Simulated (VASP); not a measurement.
**Energy of HgSe along an even scaling of the cell**

System: HgSe (F-43m, 2 atoms in the cell).
Method: DFT, PBE, plane waves, PAW (VASP 6.6.1).

The 6 runs differ only in the geometry, by an even scaling of the cell at fixed fractional positions. The structure was built on a prototype by a generator. The geometry comes from this level: r2SCAN (a point of a series of strains).

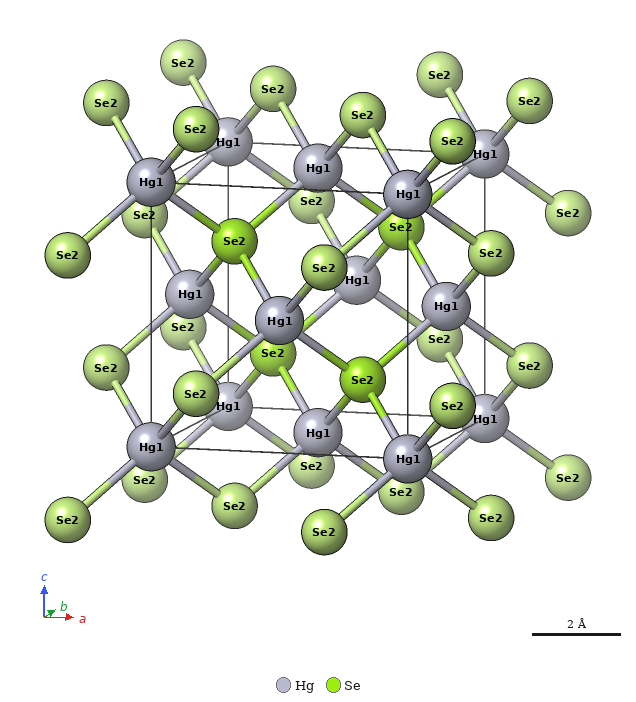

Figure 1. The structure of run 4 (ball-and-stick view of the cell 4 times as large as that of the calculation, set on its symmetry axes, seen slightly off an axis; neighbours outside the cell are drawn fainter; atoms are numbered from 1 in the order of the input). An atom can appear more than once, as a periodic image.

## INCAR of run 4
```
ENCUT = 520.000000
SIGMA = 0.020000
EDIFF = 1.00e-07
GGA = PE
PREC = Accurate
IBRION = -1
ISIF = 2
ISMEAR = -1
NBANDS = 16
NELM = 120
NSW = 0
LASPH = .TRUE.
LCHARG = .FALSE.
LWAVE = .FALSE.
LREAL = .FALSE.
```

## KPOINTS of run 4
```
KPOINTS created by Atomic Simulation Environment
0
Gamma
8 8 8
0 0 0
```

## KPOINTS_OPT of run 4
```
special points
6
Reciprocal
0.0000000000 0.0000000000 0.0000000000 1
-0.5000000000 -0.5000000000 0.0000000000 1
-0.3750000000 -0.3750000000 0.2500000000 1
-0.3750000000 0.0000000000 0.3750000000 1
0.0000000000 0.0000000000 0.5000000000 1
-0.5000000000 -0.2500000000 0.2500000000 1
```

## POSCAR of run 4
```
Hg Se
 1.0000000000000000
     0.0000000000000000    3.0617384462000001    3.0617384462000001
     3.0617384462000001    0.0000000000000000    3.0617384462000001
     3.0617384462000001    3.0617384462000001    0.0000000000000000
 Hg  Se
   1   1
Cartesian
  0.0000000000000000  0.0000000000000000  0.0000000000000000
  1.5308692230999998  1.5308692230999998  1.5308692230999998
```

Command:
```bash
mpirun -np 1 vasp_std
```

Lattice vectors (Å) and fractional positions of run 4:
```
   0.000000    3.061738    3.061738
   3.061738    0.000000    3.061738
   3.061738    3.061738    0.000000
Hg  0.000000  0.000000  0.000000
Se  0.250000  0.250000  0.250000
```

Run 3 differs from it as follows:
```diff
-     0.0000000000000000    3.0617384462000001    3.0617384462000001
-     3.0617384462000001    0.0000000000000000    3.0617384462000001
-     3.0617384462000001    3.0617384462000001    0.0000000000000000
+     0.0000000000000000    3.0308117952000000    3.0308117952000000
+     3.0308117952000000    0.0000000000000000    3.0308117952000000
+     3.0308117952000000    3.0308117952000000    0.0000000000000000
-  1.5308692230999998  1.5308692230999998  1.5308692230999998
+  1.5154058976000000  1.5154058976000000  1.5154058976000000
```

## Results, with one run withheld

```tsv
run	volume per atom (Å³)	free energy per atom, from the lowest run given (meV)	pressure (GPa)
1	26.171	129.56	10.49
2	26.997	82.21	7.85
3	27.840	?	?
4	28.701	22.04	3.60
5	30.476	0.00	0.46
6	31.391	0.71	−0.77
```

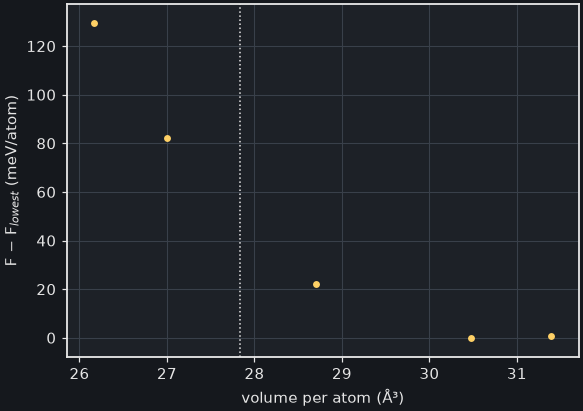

Figure 2. Free energy per atom of the runs given; the dotted line marks run 3.

Estimate the energy of run 3 from the others.

A cubic polynomial in V^(−2/3) (the Birch–Murnaghan form), fitted to the 5 runs given, misses them by at most 0.01 meV per atom. With x = V^(−2/3) − 0.10685 Å⁻², it reads F = 23.672 + 9530.7 x + 9.5964e+05 x² + 4.4988e+06 x³ (meV per atom). At run 3 it gives 46.81 meV per atom, and the run itself gives 46.79. The slope of the fit gives a pressure −dF/dV of 5.62 GPa there, and the run prints 5.57 GPa. The fit has its minimum at 30.834 Å³ per atom, where V d²F/dV² gives 42.5 GPa: the bulk modulus at this level, since symmetry fixes the shape and the positions.

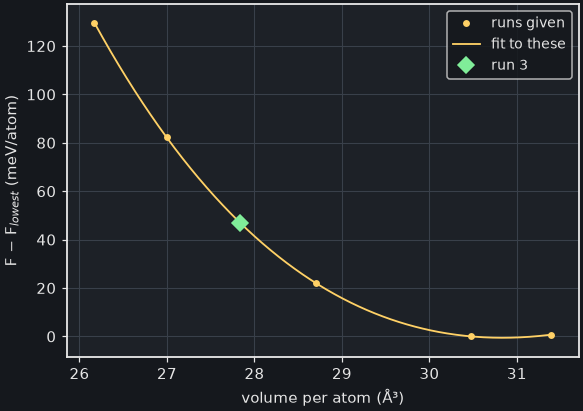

Figure 3. The fit and the withheld run.

## OSZICAR and lines of OUTCAR (run 3)
```
N       E                     dE             d eps       ncg     rms          rms(c)
DAV:   1     0.111704824954E+03    0.11170E+03   -0.84605E+03   928   0.100E+03
DAV:   2    -0.304235361502E+00   -0.11201E+03   -0.10507E+03  1104   0.243E+02
DAV:   3    -0.428722563330E+01   -0.39830E+01   -0.39751E+01  1104   0.464E+01
DAV:   4    -0.430286772127E+01   -0.15642E-01   -0.15641E-01  1184   0.305E+00
DAV:   5    -0.430295168716E+01   -0.83966E-04   -0.83966E-04  1144   0.197E-01    0.824E+00
DAV:   6    -0.400645017517E+01    0.29650E+00   -0.48723E-01  1360   0.997E+00    0.636E+00
DAV:   7    -0.399449580380E+01    0.11954E-01   -0.12459E-01  1016   0.254E+00    0.272E+00
DAV:   8    -0.399361577756E+01    0.88003E-03   -0.16043E-02  1016   0.155E+00    0.208E-01
DAV:   9    -0.399346021169E+01    0.15557E-03   -0.15651E-03  1208   0.567E-01    0.771E-02
DAV:  10    -0.399346889581E+01   -0.86841E-05   -0.13999E-04  1200   0.148E-01    0.306E-02
DAV:  11    -0.399348521109E+01   -0.16315E-04   -0.50738E-05  1136   0.714E-02    0.196E-02
DAV:  12    -0.399348361581E+01    0.15953E-05   -0.75286E-06  1032   0.386E-02    0.649E-03
DAV:  13    -0.399348374246E+01   -0.12665E-06   -0.17173E-06  1088   0.105E-02    0.209E-03
DAV:  14    -0.399348370550E+01    0.36956E-07   -0.22086E-07  1144   0.442E-03
   1 F= -.39934837E+01 E0= -.39934083E+01  d E =-.150875E-03
       N       E                     dE             ncg
DAV:   1     0.102887675139E+04   -0.29317E+04      200
DAV:   2     0.359686533185E+03   -0.66919E+03      216
DAV:   3     0.336323110077E+03   -0.23363E+02      248
DAV:   4     0.336240350239E+03   -0.82760E-01      240
DAV:   5     0.336239936836E+03   -0.41340E-03      248
DAV:   6     0.336239932902E+03   -0.39332E-05      248
DAV:   7     0.336239932847E+03   -0.55583E-07      256
[... from OUTCAR:]
   NELECT =      18.0000    total number of electrons
 E-fermi :   1.8636
  free  energy   TOTEN  =        -3.9934837055 eV
  energy  without entropy=       -3.9933328307  energy(sigma->0) =       -3.99340827
```

Notes: Spin–orbit coupling is left out, which matters for Hg.

Run times: 6 timed runs behind this (PBE single point; inputs of 2 atoms) took 14 to 24 s of wall time each (median 18 s), on one MPI rank of Intel Xeon Platinum 8488C. The hosts were shared with other jobs, which can slow a run.
